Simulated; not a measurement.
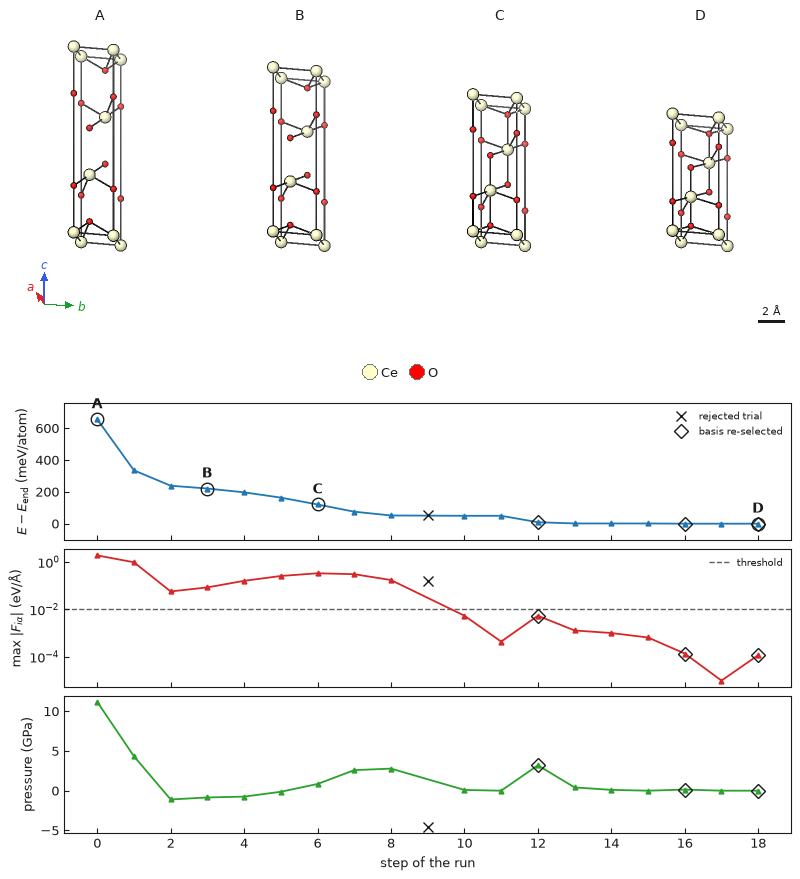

Frames of a relaxation of solid CeO₂ (built on the CdCl2 type), marked on the history of the run. Style: ball-and-stick. Shown: the conventional cell (3 times the calculation's cell), from a free direction. Lengths and directions refer to the drawn axes.

These are results of an electronic-structure code, DFT PBE, scalar-relativistic, plane waves, PAW, not measurements. (plane-wave cutoff 420 eV; k-point mesh 12 × 12 × 12; occupations gaussian; smearing width 0.05 eV; no spin polarisation; cell and atoms relaxed; force threshold 0.01 eV/Å; at most 60 steps)

Q: Describe the path.

A: Over 14 accepted moves (18 points after the start) the energy falls by 656 meV per atom. The largest force component goes from 1.9 to 0.00012 eV/Å. The pressure goes from 11.19 to 0.01 GPa. The line search rejected the trial step at point 9 of the run, counted from 0. At 3 points the geometry stayed and the basis and grid were re-selected for the new cell (energy shift of 40.3 meV per atom at most each time). The largest moves relative to the cell, 0.019 Å, are those of O atoms. Ce stays in place. The drawn cell changes as follows: a = b 3.313 → 3.863 Å (+16.6 %), c 15.026 → 9.467 Å (−37.0 %); the volume changes by −14.3 %. Among the contacts that change: Ce–O 3.787 → 2.367 Å, Ce–Ce 3.313 → 3.863 Å, Ce–O 2.270 → 2.366 Å. New near contacts form, among them: Ce–O (3.79 → 2.37 Å). Among the angles between lasting bonds that change: O–Ce–O 86.3° → 70.5°, Ce–O–Ce 93.7° → 109.5°, O–Ce–O 93.7° → 109.5°. The space group (tolerance 0.01 Å) goes from R-3m (No. 166) to Fm-3m (No. 225). Energy changes below include the shifts from bases selected anew. From step 0 to 3: O atoms move most (0.18 Å), volume +5.4 %, energy −435 meV per atom. From step 3 to 6: O atoms move most (0.11 Å), volume −14.5 %, energy −100 meV per atom. From step 6 to 18: O atoms move most (0.06 Å), volume −4.9 %, energy −121 meV per atom.

```json
{"step": "0", "E − E(0), meV/atom": "0.00", "largest force component, eV/Å": "1.9043", "pressure, GPa": "11.19", "volume, Å³/atom": "15.873", "note": ""}
{"step": "1", "E − E(0), meV/atom": "-320.67", "largest force component, eV/Å": "0.9755", "pressure, GPa": "4.34", "volume, Å³/atom": "17.039", "note": ""}
{"step": "2", "E − E(0), meV/atom": "-417.15", "largest force component, eV/Å": "0.0574", "pressure, GPa": "-1.10", "volume, Å³/atom": "17.537", "note": ""}
{"step": "3", "E − E(0), meV/atom": "-434.85", "largest force component, eV/Å": "0.0850", "pressure, GPa": "-0.85", "volume, Å³/atom": "16.732", "note": ""}
{"step": "4", "E − E(0), meV/atom": "-458.87", "largest force component, eV/Å": "0.1610", "pressure, GPa": "-0.74", "volume, Å³/atom": "15.910", "note": ""}
{"step": "5", "E − E(0), meV/atom": "-492.00", "largest force component, eV/Å": "0.2577", "pressure, GPa": "-0.13", "volume, Å³/atom": "15.084", "note": ""}
{"step": "6", "E − E(0), meV/atom": "-535.02", "largest force component, eV/Å": "0.3354", "pressure, GPa": "0.85", "volume, Å³/atom": "14.300", "note": ""}
{"step": "7", "E − E(0), meV/atom": "-580.55", "largest force component, eV/Å": "0.3069", "pressure, GPa": "2.59", "volume, Å³/atom": "13.596", "note": ""}
{"step": "8", "E − E(0), meV/atom": "-604.23", "largest force component, eV/Å": "0.1735", "pressure, GPa": "2.79", "volume, Å³/atom": "13.182", "note": ""}
{"step": "9", "E − E(0), meV/atom": "-598.85", "largest force component, eV/Å": "0.1540", "pressure, GPa": "-4.57", "volume, Å³/atom": "13.747", "note": "rejected"}
{"step": "10", "E − E(0), meV/atom": "-606.34", "largest force component, eV/Å": "0.0055", "pressure, GPa": "0.10", "volume, Å³/atom": "13.381", "note": ""}
{"step": "11", "E − E(0), meV/atom": "-606.31", "largest force component, eV/Å": "0.0004", "pressure, GPa": "0.01", "volume, Å³/atom": "13.389", "note": ""}
{"step": "12", "E − E(0), meV/atom": "-646.63", "largest force component, eV/Å": "0.0054", "pressure, GPa": "3.20", "volume, Å³/atom": "13.389", "note": "same geometry, new basis"}
{"step": "13", "E − E(0), meV/atom": "-654.38", "largest force component, eV/Å": "0.0013", "pressure, GPa": "0.42", "volume, Å³/atom": "13.557", "note": ""}
{"step": "14", "E − E(0), meV/atom": "-654.56", "largest force component, eV/Å": "0.0010", "pressure, GPa": "0.11", "volume, Å³/atom": "13.577", "note": ""}
{"step": "15", "E − E(0), meV/atom": "-654.53", "largest force component, eV/Å": "0.0007", "pressure, GPa": "0.01", "volume, Å³/atom": "13.585", "note": ""}
{"step": "16", "E − E(0), meV/atom": "-655.83", "largest force component, eV/Å": "0.0001", "pressure, GPa": "0.15", "volume, Å³/atom": "13.585", "note": "same geometry, new basis"}
{"step": "17", "E − E(0), meV/atom": "-655.83", "largest force component, eV/Å": "0.0000", "pressure, GPa": "0.01", "volume, Å³/atom": "13.595", "note": ""}
{"step": "18", "E − E(0), meV/atom": "-655.86", "largest force component, eV/Å": "0.0001", "pressure, GPa": "0.01", "volume, Å³/atom": "13.595", "note": "same geometry, new basis"}
```

Limits of the set-up: 4f states are treated without a Hubbard U.

Cost: the PBE cell relaxation behind this (3 atoms in its input) took 1.7 min of wall time on 2 threads of Arm Neoverse V2, with a peak memory of 0.48 GiB. Command: `dft run input.yaml --threads 2 --pin off --max-ram 2662MiB --backend cpu --events-out ev --progress --plain --runs-dir out`. The host was shared, so the time is rough. The program was a development build.
